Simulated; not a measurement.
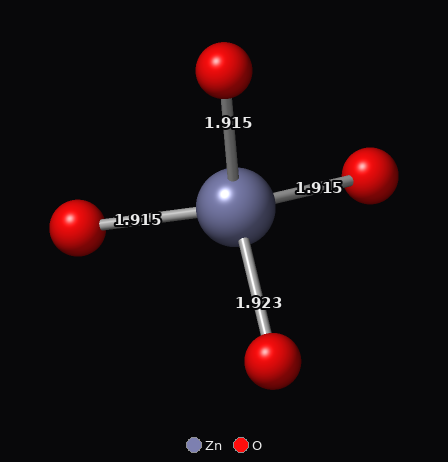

The surroundings of site Zn1 (at 0.333, 0.667, 0.810) in ZnO (P6_3mc), with bond lengths in Å.

The cell is taken from the geometry relaxed at fixed volume with DFT PBE, scalar-relativistic, plane waves, PAW; the starting structure was generated, so it need not be a known form of this composition.

```
CELL_PARAMETERS angstrom
3.14309 0.00000 0.00000
-1.57154 2.72200 0.00000
0.00000 0.00000 5.07151
ATOMIC_POSITIONS crystal
Zn 0.33333 0.66667 0.81045
Zn 0.66667 0.33333 0.31045
O 0.66667 0.33333 0.68956
O 0.33333 0.66667 0.18956
```

Bond valence s = exp((R0 − d)/b), R0 fitted to published crystal structures with b = 0.37 Å; R0 in Å: Zn2+–O 1.689.

**Calculate the bond-valence sum of Zn1 from the bonds drawn.**

3 × 0.543 + 1 × 0.531 = 2.16 v.u., against a formal valence of 2: overbonded (bonds short for this ion) by 0.16.

**And over the whole structure?**

```csv
site,"x, y, z",formal valence,bond-valence sum,difference
Zn1,"0.333, 0.667, 0.810",+2,2.22,0.22
O1,"0.667, 0.333, 0.690",−2,2.22,0.22
```

These sums include all anions within 5 Å. The global instability index (root mean square of the differences over all atoms) is 0.22 v.u.: above 0.2, which by the usual rule of thumb marks a strained structure, or a parameter that doesn't suit the bond. Cells relaxed with PBE tend to have slightly long bonds, which would lower such sums; a cell held at other lengths needn't follow.

Cost: the PBE fixed-volume relaxation behind this (4 atoms in its input) took 14 s of wall time on one thread of Arm Neoverse V1, with a peak memory of 0.35 GiB. Command: `dft run input.yaml --threads 1 --pin off --max-ram 2048MiB --backend cpu --events-out ev --progress --plain --runs-dir out`. The host was shared, so the time is rough. The program was a development build.
